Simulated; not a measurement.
# HfN (Pm-3m): further runs, part 2 of 2

The steps go on from the part before.

**3. Relaxation of cell and atoms, PBEsol0**

input

```
crystal:
  lattice:
    - [2.82503, 0.0, 0.0]
    - [0.0, 2.82503, 0.0]
    - [0.0, 0.0, 2.82503]
  atoms:
    - { symbol: Hf, position: [0.5, 0.5, 0.5] }
    - { symbol: "N", position: [0.0, 0.0, 0.0] }
hamiltonian:
  xc: { exchange: pbesol, correlation: pbesol, exx: { coeff: 0.25 } }
  pseudopotentials: { kind: paw }
kpoints:
  mp_grid: { grid: [5, 5, 5] }
scf:
  occupations: { method: fermi_dirac, width: 0.05 }
output:
  forces: true
  stress: true
  eigenvalues: true
relax:
  f_tol: 0.01
  max_steps: 40
  cell: { stress_tol: 0.05 }
```

Potentials or basis: built-in PAW.

The program printed:

```text
GPUs: using 1 of 1 available (devices: 1).
Engine: dft, x86_64-unknown-linux-gnu
Pseudopotentials: kind: paw
Pseudopotential: Hf, paw, valence charge 26, recommended cutoff 420 eV (normal), Hf.paw
Pseudopotential: N, paw, valence charge 5, recommended cutoff 420 eV (normal), N.paw
Functional definition: unnamed
  parameter a_1 = 0.25
  exchange = (1 - a_1)*pbe_x(mu = 0.12345679012345678) + a_1*exact_x
  correlation = pbe_c(beta = 0.046)
device memory: the entry about to start is reckoned to put 0.4 GiB on a device that reports 53.5 GiB free (of which the cap on the GPU budget leaves the run 18.0 GiB)
GPU FFT provider: cuFFT
GPU libraries: cuBLAS 13.8.2, cuFFT 12.4.0, cuSOLVER 12.3.4
Crystal: 2 atoms, lattice volume = 22.546 Å³
[... 385 lines left out ...]
       -0.000999      -0.000000      -0.000000
       -0.000000      -0.000999      -0.000000
       -0.000000      -0.000000      -0.000999
  P = ⅓ Tr σ = -0.0010 GPa (-0.010 kbar)
--- Band table (eV; the first three rows and the last of 10) ---
  k-point 0: bands = ["-41.4648", "-8.1414", "-8.1414", "-8.1414", "5.3709", "8.7577", "8.7577", "8.7577", "8.8072", "8.8131", "8.8131", "8.8131", "21.1392", "21.1392", "22.4244", "22.4244", "22.4244", "29.5800", "32.3567", "32.3567"]
  k-point 1: bands = ["-41.4212", "-8.8110", "-8.0803", "-8.0803", "6.2297", "8.7426", "8.7710", "8.7710", "8.7732", "8.8000", "8.8318", "8.8318", "18.5897", "21.5249", "21.7193", "21.7193", "25.4129", "31.6562", "32.6059", "32.6059"]
  k-point 2: bands = ["-41.3503", "-9.7606", "-7.9789", "-7.9789", "7.7290", "8.7186", "8.7849", "8.7849", "8.7884", "8.8733", "8.8733", "8.9064", "15.3269", "20.6553", "20.6553", "22.3343", "30.5979", "33.0670", "33.2582", "33.2582"]
  k-point 9: bands = ["-41.1334", "-9.2161", "-9.1731", "-9.1731", "7.9912", "8.7686", "8.7723", "8.7723", "8.8223", "8.8223", "8.8318", "9.5552", "16.2457", "16.2457", "17.4898", "30.8446", "31.6921", "31.6921", "34.1409", "34.1409"]
--- Relaxed structure (5 steps of the walk, 5 accepted, 2 SCFs on fresh bases) ---
  F+E_penalty+E_count = -16012.08527407 eV   max|allowed force component| = 9.478e-26 eV/Å   (the final SCF, on the basis selected at the relaxed cell)
  cell:  # Å, volume = 21.4200 Å³
    - [2.777193939911427, -6.018531076210107e-35, 3.410500943185729e-35]
    - [4.533960077411617e-34, 2.777193939911427, 1.2839532962581572e-34]
    - [3.410500943185729e-35, 1.2839532962581572e-34, 2.777193939911427]
  atoms:
    - { symbol: Hf, position: [0.5, 0.5, 0.5] }
    - { symbol: N, position: [-1.3634757467269134e-34, 4.544919155747928e-35, -6.200369838217723e-47] }
```

Wall time 69 s (1 × NVIDIA H100 80GB HBM3 with 2 threads of AMD EPYC 7R13 (Zen 3), shared host); peak memory 1.6 GiB.

What came out:

| Item | Value |
| --- | --- |
| Free energy | -16012.0853 eV |
| Relaxed volume | 10.71 Å³/atom |
| Relaxed cell | a = 2.777 Å, b = 2.777 Å, c = 2.777 Å, α = 90.00°, β = 90.00°, γ = 90.00° |
| Space group after relaxing (to 0.05 Å) | Pm-3m (No. 221) |
| Energy gained by relaxing | 23.5 meV/atom |
| Ionic steps | 7 |
| Pressure after relaxing | 0.0 GPa |
| Band gap on the k mesh | none (metal or under the smearing width) |

Step by step:
```tsv
step	energy change (eV)	largest force (eV/Å)	volume (Å³)
1	0.0000	0.0000	22.55
2	-0.0242	0.0000	20.65
3	-0.0489	0.0000	21.50
4	-0.0492	0.0000	21.44
5	-0.0469	0.0000	21.44
6	-0.0470	0.0000	21.42
7	-0.0470	0.0000	21.42
```

Final structure:
```cif
data_structure
_symmetry_space_group_name_H-M 'P 1'
_symmetry_Int_Tables_number 1
_cell_length_a 2.7772
_cell_length_b 2.7772
_cell_length_c 2.7772
_cell_angle_alpha 90.000
_cell_angle_beta 90.000
_cell_angle_gamma 90.000
_cell_volume 21.42
loop_
_atom_site_label
_atom_site_type_symbol
_atom_site_fract_x
_atom_site_fract_y
_atom_site_fract_z
_atom_site_occupancy
Hf1 Hf 0.50000 0.50000 0.50000 1
N1 N 0.00000 0.00000 0.00000 1
```

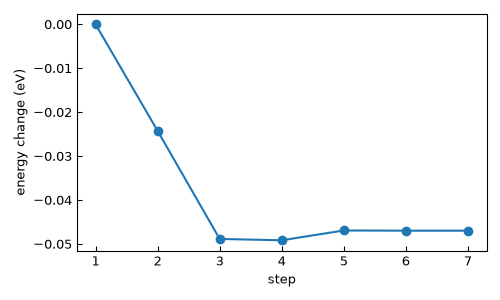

Energy along the run.

Caveat: the k mesh is coarse (spacing up to 0.44 Å⁻¹), so the values aren't converged, least of all with exact exchange; the plane-wave basis is chosen anew once the cell has moved, so the energies of steps on either side of that aren't comparable; the pressure holds a Pulay correction of +0.4 GPa for the finite cutoff; the PAW data sets come from PBE, with cores solved anew for the run's functional, which leaves a small shift of forces and pressure.
